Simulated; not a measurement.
System: BaGe, space group Cmcm (No. 63) (cell built by us, not taken from a database).

Starting cell:
```
CELL_PARAMETERS angstrom
2.49433 -5.98034 0.00000
2.49433 5.98034 0.00000
0.00000 0.00000 4.23976
ATOMIC_POSITIONS crystal
Ba 0.86202 0.13798 0.25000
Ba 0.13798 0.86202 0.75000
Ge 0.56426 0.43574 0.25000
Ge 0.43574 0.56426 0.75000
```

Computed with an electronic-structure code: plane-wave density functional theory, PAW datasets, Gaussian smearing 0.15 eV: harmonic lattice thermodynamics at fixed volume from displacements in the supercell given; kB is Boltzmann's constant. Level: PBEsol, no spin polarisation.

- PAW set: soft_2
- wave cutoff: 420 eV
- symmetry use: detected
- k mesh of unit cell: 8×8×8
- supercell: (2, 2, 2)

What does the calculation give for the phonon free energy, phonon entropy and phonon heat capacity against temperature? The temperature takes the values 100, 200, 300, 400, 500, 600, 700, 800, 900, 1000 K.

The phonon free energy falls from 10 meV/atom at temperature 100 K to −521 meV/atom at 1000 K. The phonon entropy rises from 2.419 kB/atom at temperature 100 K to 9.051 kB/atom at 1000 K. The phonon heat capacity rises from 2.492 kB/atom at temperature 100 K to 2.994 kB/atom at 1000 K. The zero point phonon energy is 18.7 meV/atom.

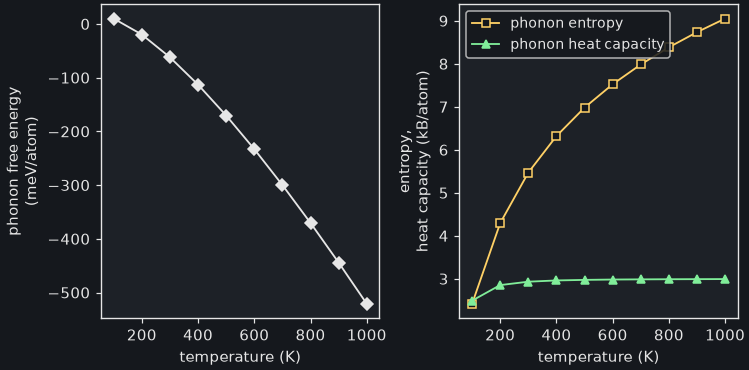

Caveats: a metal or a gap under 0.1 eV, low and unstable modes depend on mesh and smearing.

Cost: the PBEsol phonon run behind this took 28 min on 4 threads of Arm Neoverse V1, with a peak memory of 6.9 GiB. The command was `dft run input.yaml --threads 4 --pin off --max-ram 8192MiB --backend cpu --events-out ev --progress --plain --runs-dir out`. The host was shared, and the program was a development build.
